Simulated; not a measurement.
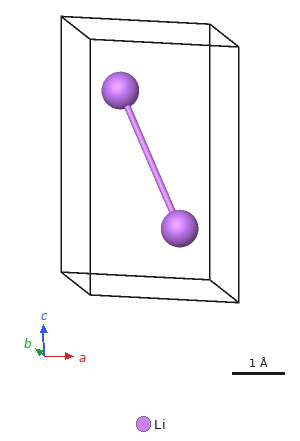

Normal modes of crystalline Li (a generated structure), at the zone centre. A ball-and-stick model of the conventional cell, seen slightly off an axis. Lengths and directions refer to the drawn axes.

Level of theory: DFT PBE, scalar-relativistic, plane waves, PAW.

The input:
```yaml
crystal:
  lattice:
    - [1.5290069828, -2.6479616469, 0.0106735377]
    - [1.5290069828, 2.6479616469, 0.0106735377]
    - [-0.0353980205, 0.0, 5.0098303451]
  atoms:
    - { symbol: Li, position: [0.3333221421, 0.6666778579, 0.25] }
    - { symbol: Li, position: [0.6666778579, 0.3333221421, 0.75] }
basis:
  ecutwfc: 420
kpoints:
  mp_grid: { grid: [20, 20, 12] }
hamiltonian:
  xc: pbe
scf:
  occupations: { method: fermi_dirac, width: 0.15 }
output:
  eigenvalues: true
phonons:
  method: dfpt
  eigenvectors: true
```

Run as
```bash
dft run input.yaml --threads 1 --pin off --max-ram 2560MiB --backend cpu --events-out ev --progress --plain --runs-dir out
```

The frequencies depend somewhat on the k-mesh and the smearing.

**Which optical modes does it have, at what frequencies, and is it stable there?**

The calculation's cell holds 2 atoms, so there are 3 optical modes, in 2 levels. The optical modes span E₂g + B₁g. No level is unstable.

```csv
level,symmetry,frequency (cm⁻¹),activity
1,E₂g,124,Raman-active
2,B₁g,315,silent
```

The modes drawn as arrows (one member of each degenerate set):

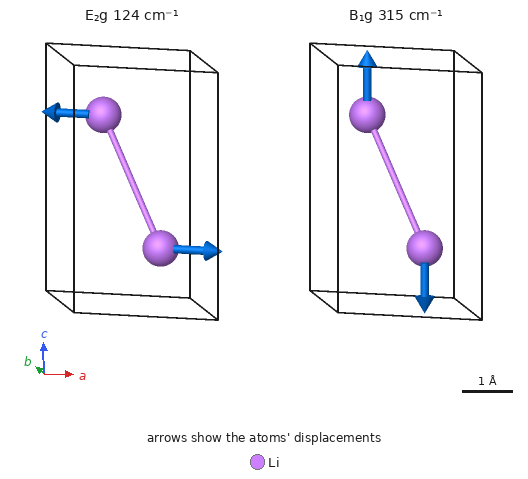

Time and hardware: the PBE phonon run behind this took 66 s on one thread of Arm Neoverse V2, with a peak memory of 1.2 GiB. The host was shared, and the program was a development build.
